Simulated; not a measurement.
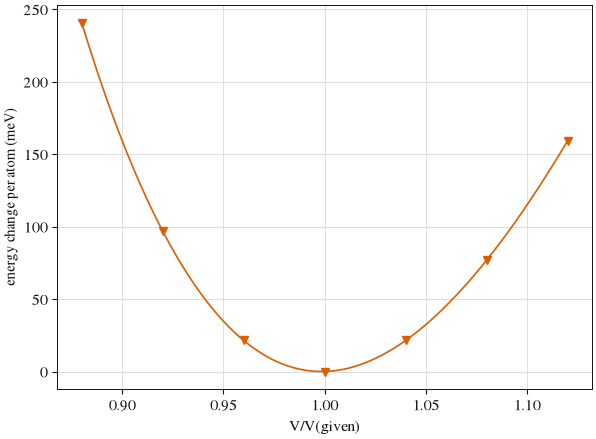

How it was computed, with an electronic-structure code: plane-wave DFT, scalar-relativistic PAW made under PBE with cores redone for the functional, no dispersion; the given relaxed cell is scaled uniformly, energy at zero smearing counts from the unscaled cell, pressure at the given Fermi-Dirac smearing is positive in compression. Level: PBEsol, no spin polarisation.

```tsv
setting	value
wave cutoff	420 eV
smearing width	0.1 eV
k mesh	16×16×16
```

Cell as given: a = 2.615 Å, b = 2.615 Å, c = 2.615 Å, α = 109.47°, β = 109.47°, γ = 109.47°; 1 atom.

Energy change per atom against V/V(given) for Ru, space group Im-3m (No. 229).

V(given) is 13.77 Å³/atom.

A third-order Birch–Murnaghan fit gives V0 = 13.74 Å³/atom, B0 = 313 GPa and B′ = 4.8. The energy change per atom is 241 meV at V/V(given) 0.88 and 159 meV at 1.12; the lowest computed point is at V/V(given) 1.00 (0 meV), in a single well.

Run times: 7 timed runs behind this (PBEsol equation of state) took 0.63 to 0.94 s of wall time each (median 0.89 s), on 2 threads of Intel Xeon 6975P-C (Granite Rapids). The hosts were shared with other jobs. The program was a development build.
